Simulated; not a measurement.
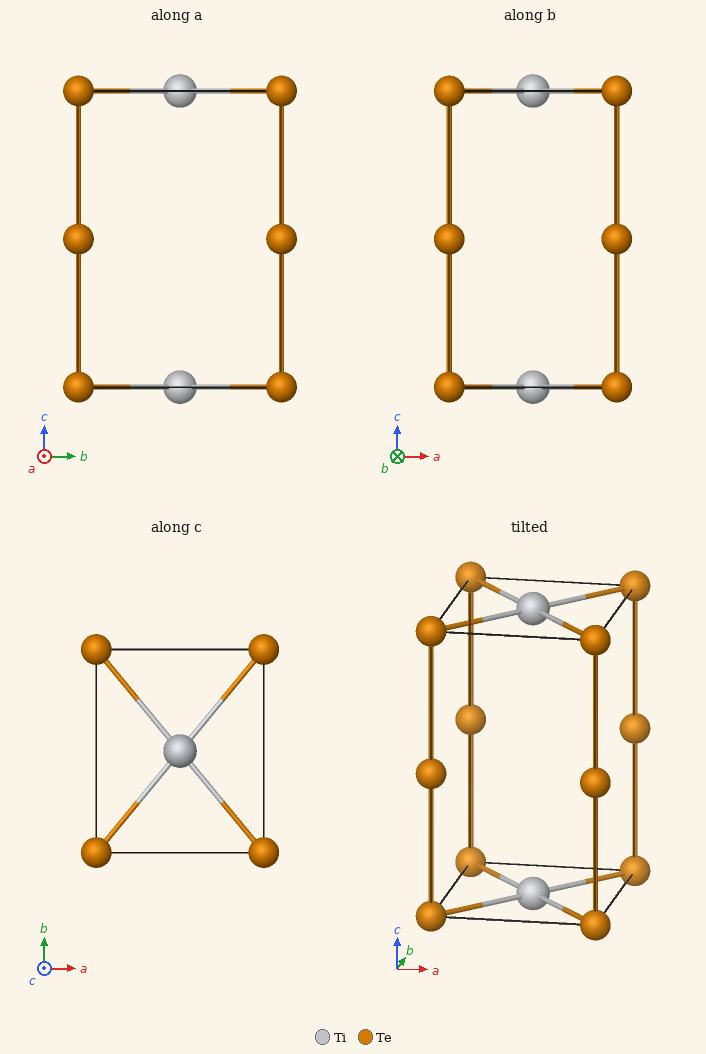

Drawn in the ball-and-stick manner and seen along the a axis, along the b axis, along the c axis and slightly off an axis. The box is the conventional unit cell; atoms on or close to its faces, edges and corners are drawn wherever they repeat.

Lattice parameters: a = 3.534 Å, b = 4.284 Å, c = 6.247 Å, α = 90.00°, β = 90.00°, γ = 90.00°. Put a along x and b in the xy plane.

### Set out the cell and atoms as a POSCAR file.

```
Ti Te
1.0
     3.534    0.000    0.000
     0.000    4.284    0.000
     0.000    0.000    6.247
Ti Te
1 2
Direct
  0.5000 0.5000 0.0000
  0.0000 0.0000 0.5000
  0.0000 0.0000 0.0000
```

Its origin is a random cell made by a generator, so it need not be a real form of the compound. Atoms and cell were optimised with DFT PBE, scalar-relativistic, plane waves, PAW.

The PBE cell relaxation behind this (3 atoms in its input) took 5.2 min of wall time on one thread of Intel Xeon 6975P-C (Granite Rapids), with a peak memory of 1.2 GiB. The host was shared, so the time is rough. The program was a development build.
